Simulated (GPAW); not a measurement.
# NiO: what the fields show

The calculation's input:

```
from ase.dft.bandgap import bandgap
from ase.io import read, write
from ase.units import Bohr, GPa
from gpaw import GPAW, PW
from gpaw.elf import elf_from_dft_calculation

atoms = read('NiO.xyz')
atoms.set_initial_magnetic_moments([1.0, 0.0])

calc = GPAW(mode=PW(800),
            xc='MGGA_X_R2SCAN+MGGA_C_R2SCAN',
            kpts={'size': (11, 11, 11), 'gamma': True},
            occupations={'name': 'fermi-dirac', 'width': 0.05},
            nbands=22,
            convergence={'density': 1e-05, 'energy': 1e-05},
            maxiter=150,
            txt='gpaw.txt')
atoms.calc = calc
energy = atoms.get_potential_energy()
forces = atoms.get_forces()
stress = atoms.get_stress()
calc.write('gs.gpw')
write('result.traj', atoms)
print(f'Energy: {energy:.6f} eV')
print('Forces (eV/A):')
print(forces.round(4))
print('Stress (GPa):', (stress / GPa).round(3))
print('Moments:', calc.get_magnetic_moments().round(3))
print('Fermi level:', round(calc.get_fermi_level(), 4), 'eV')
print(f'Gap: {bandgap(calc)[0]:.4f} eV, direct: {bandgap(calc, direct=True)[0]:.4f} eV')

# fields on the real-space grid
write('density.cube', atoms, data=calc.get_pseudo_density() * Bohr**3)
write('potential.cube', atoms, data=calc.get_electrostatic_potential())
write('spin.cube', atoms, data=(calc.get_pseudo_density(spin=0) - calc.get_pseudo_density(spin=1)) * Bohr**3)
write('elf.cube', atoms, data=elf_from_dft_calculation(calc).data)
```

Command:

```sh
OMP_NUM_THREADS=1 python run.py
```

Below, planes, directions and counts refer to the conventional cell (a = 2.50 Å, b = 2.50 Å, c = 2.50 Å, α = 90.00°, β = 90.00°, γ = 90.00°).

Space group Pm-3m; a generated structure, not necessarily the stable one; built by placing these elements on a known structure type; computed pressure about 34 GPa in this cell; spin-polarised.

Theory: GPAW 26.7.0, Kohn-Sham DFT of a periodic cell, r2SCAN, GPAW PAW data sets (gpaw-data 1.2.1).

In a PAW calculation such maps are meaningful between the atoms, not at the nuclei.

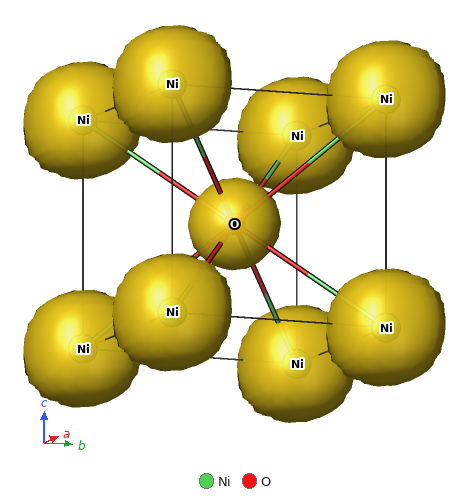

Figure 1. Isosurfaces of the spin density (up minus down) at +0.3 (yellow) and −0.3 e/Å³ (cyan), seen at an oblique angle. Sticks mark near contacts.

### Describe the spin distribution.

The largest spin moments sit on Ni: +1.5 μB in one cell of 2 atoms, with smaller moments on other sites: O (up to +0.37 μB): parallel moments (a ferromagnetic arrangement) in this solution. The cell of the calculation (2 atoms) carries 2.0 μB of net spin moment. Only one sign reaches the isovalue.

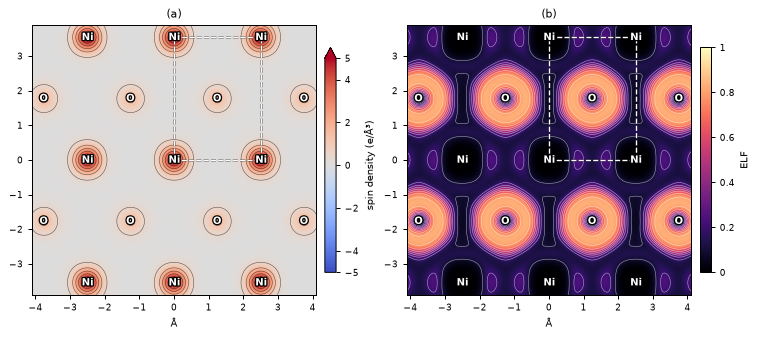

Figure 2. (a) spin density; (b) ELF on the (110) plane of the conventional cell.

### Describe what can be read from this map.

- Atoms in the plane: Ni and O.
- Ni–O (2.17 Å): the ELF is about 0.15 at the midpoint: no shared electron pair shows on this line.

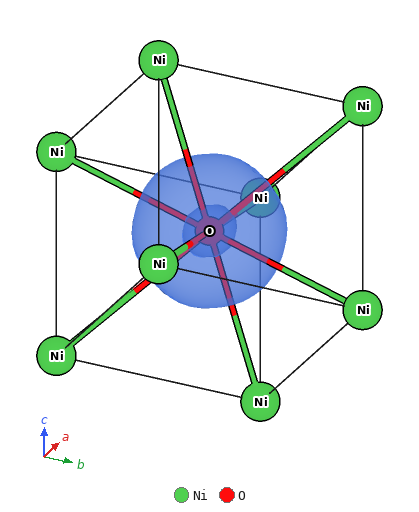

Figure 3. Isosurface of the electron localisation function at 0.6 (blue), seen at an oblique angle. Core shells and regions of very low density are left out. Sticks mark near contacts.

### Where are the electrons localised?

The surface consists of one region wrapped around O (its valence shell), counted in one cell of 2 atoms. Any copies at cell faces, edges or corners count once.

Cost: the r2SCAN single point behind this (2 atoms in its input) took 4 min (wall time) on one thread of Arm Neoverse V1. The host was shared, so the time is rough.
